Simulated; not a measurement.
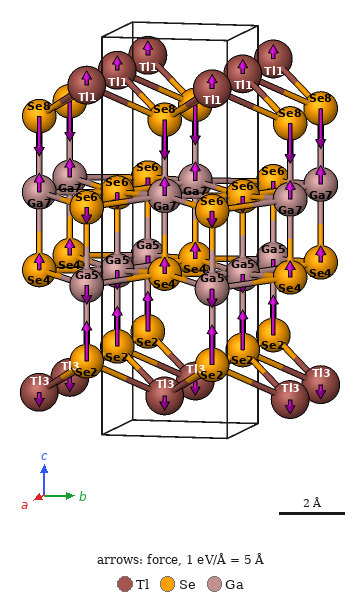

Starting geometry of a crystal of TlGaSe₂ (a generated structure, set up in P4/nmm) with the computed forces as purple arrows. The picture is a ball-and-stick view of the cell of the calculation, seen slightly off an axis.

Theory: DFT, r2SCAN+rVV10, plane waves, PAW.

Input file:
```yaml
crystal:
  lattice:
    - [3.9734381673, 0.0, 0.0]
    - [0.0, 3.9734381673, 0.0]
    - [0.0, 0.0, 12.3332098728]
  atoms:
    - { symbol: Tl, position: [0.5, 0.0, 0.8976010673] }
    - { symbol: Se, position: [0.5, 0.0, 0.2036235835] }
    - { symbol: Tl, position: [0.0, 0.5, 0.1023989327] }
    - { symbol: Se, position: [0.0, 0.5, 0.4096623102] }
    - { symbol: Ga, position: [0.5, 0.0, 0.3944426123] }
    - { symbol: Se, position: [0.5, 0.0, 0.5903376898] }
    - { symbol: Ga, position: [0.0, 0.5, 0.6055573877] }
    - { symbol: Se, position: [0.0, 0.5, 0.7963764165] }
kpoints:
  mp_grid: { grid: [6, 6, 2] }
hamiltonian:
  xc: r2scan
  dispersion: rvv10
scf:
  occupations: { method: fermi_dirac, width: 0.03 }
relax:
  f_tol: 0.01
  cell: {}
  max_steps: 120
```

Command:
```bash
dft run input.yaml --threads 4 --pin off --max-ram 4608MiB --backend cpu --events-out ev --progress --plain --runs-dir out
```

### Is this structure relaxed? If not, where do the atoms go?

It isn't relaxed: the largest force vector, on Se atoms, is 0.25 eV/Å. The final displacements follow the starting forces only in part (cosine between the two patterns 0.65). The largest moves relative to the cell, 0.034 Å, are those of Se2 and Se8. Se2 goes along +c. Largest moves by element: Se 0.034 Å, Tl 0.015 Å, Ga 0.006 Å. The volume changes by +2.1 %, with a = b 3.973 → 4.006 Å (+0.8 %), c 12.333 → 12.386 Å (+0.4 %). Some distances before and after: Se2–Tl3 3.075 → 3.105 Å, Se4–Ga5 2.816 → 2.840 Å, Ga7–Se8 2.353 → 2.335 Å, Ga5–Se6 2.416 → 2.402 Å. The space group stays P4/nmm (No. 129). The energy falls by 2.2 meV per atom in 4 accepted moves (5 points after the start). The largest force component goes from 0.25 to 0.003 eV/Å. The pressure goes from 0.61 to 0.01 GPa. At 1 point the geometry stayed and the basis and grid were re-selected for the new cell (energy shift of 0.1 meV per atom at most each time). Cost: 54 s on 4 threads of Arm Neoverse V2 (shared host), peak memory 1.4 GiB.
